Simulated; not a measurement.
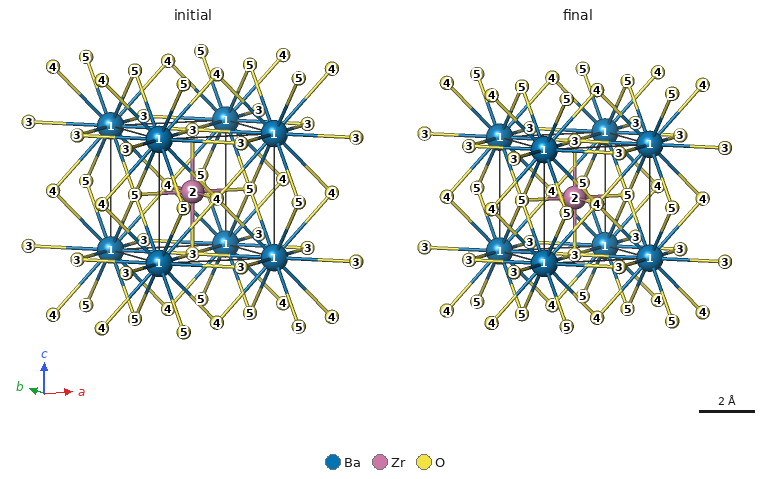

The structure of crystalline BaZrO3 (built on the cubic perovskite type) before (left) and after (right) a relaxation, at one scale.

Style: ball-and-stick. Shown: the cell of the calculation, slightly off an axis.

The calculation used an electronic-structure code, DFT, PBE, plane waves, PAW. Settings: plane-wave cutoff 420 eV; k-point mesh 6 × 6 × 6; occupations fermi dirac; smearing width 0.02 eV; no spin polarisation; cell and atoms relaxed; force threshold 0.005 eV/Å.

**Summarise the run.**

No atom moves by more than 0.005 Å relative to the cell. The drawn cell changes as follows: a = b = c 4.608 → 4.227 Å (−8.3 %); the volume changes by −22.8 %. Some distances before and after: Ba1–O3 3.259 → 2.989 Å, Zr2–O3 2.304 → 2.114 Å. The space group stays Pm-3m (No. 221). After 5 accepted moves (7 points after the start) the energy has fallen by 385 meV per atom. All forces vanish by symmetry, so only the cell relaxes. The pressure goes from −21.80 to 0.00 GPa. The SCF was repeated twice at an unchanged geometry on a basis and grid sized afresh for the cell, which shifted the energy by 3.3 meV per atom at most. The run took 7.4 s on 2 threads of AMD EPYC 7R13 Processor (Zen 3), with other jobs on the host, peak memory 0.63 GiB.
